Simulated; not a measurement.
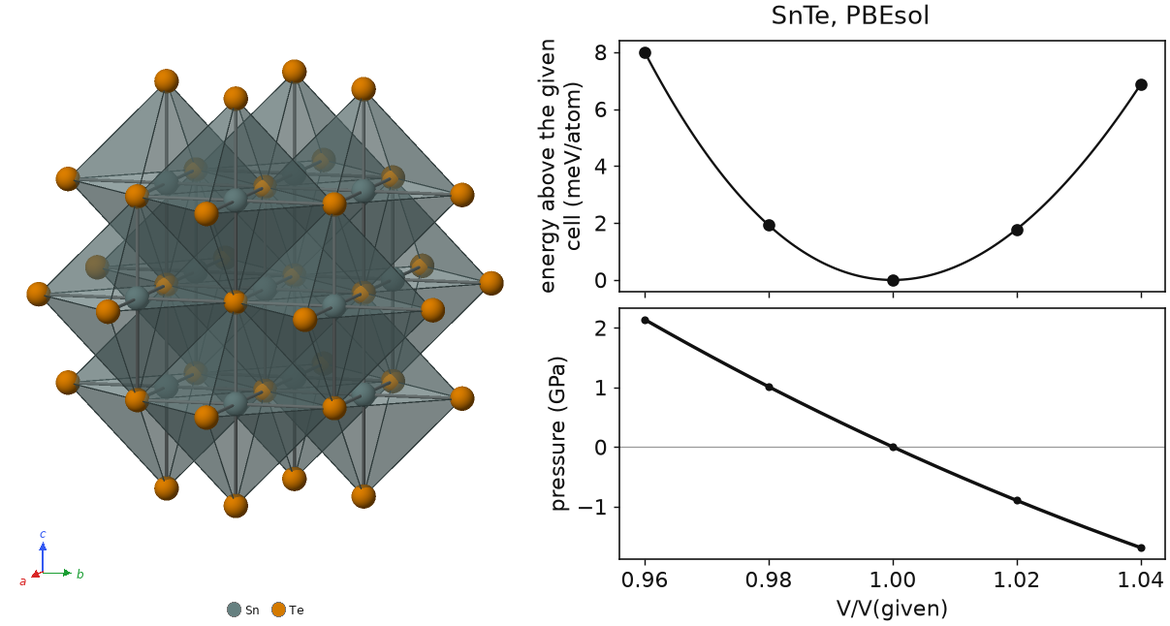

The figure shows the energy above the given cell and pressure against V/V(given) for SnTe, space group Fm-3m (No. 225) (cell built by us, not taken from a database). The conventional cell is drawn beside the plot.

Cell as given: a = 4.446 Å, b = 4.446 Å, c = 4.446 Å, α = 60.00°, β = 60.00°, γ = 60.00°; 2 atoms.

Calculation: plane-wave density functional theory, PAW datasets, Gaussian smearing 0.05 eV: equation of state, the given cell scaled in volume with shape and atoms relaxed at each volume (as far as symmetry leaves them free); third-order Birch-Murnaghan fit. Level: PBEsol, no spin polarisation.

```json
{"setting": "PAW set", "value": "soft_2"}
{"setting": "wave cutoff", "value": "420 eV"}
{"setting": "k mesh", "value": "8×8×8"}
```

V(given) is 31.08 Å³/atom.

Give the values behind the plot as a table.

```
V/V(given)  energy above the given cell (meV/atom)  pressure (GPa)
      0.96                                    8.01           2.141
      0.98                                    1.93           1.014
      1.00                                    0.00           0.005
      1.02                                    1.78          -0.893
      1.04                                    6.87          -1.685
```

Time and hardware: 5 of the runs behind this (PBEsol single point; inputs of 2 atoms) took 1.2 to 5.2 s of wall time each (median 1.4 s), on 4 threads (processor not recorded). The program was a development build.
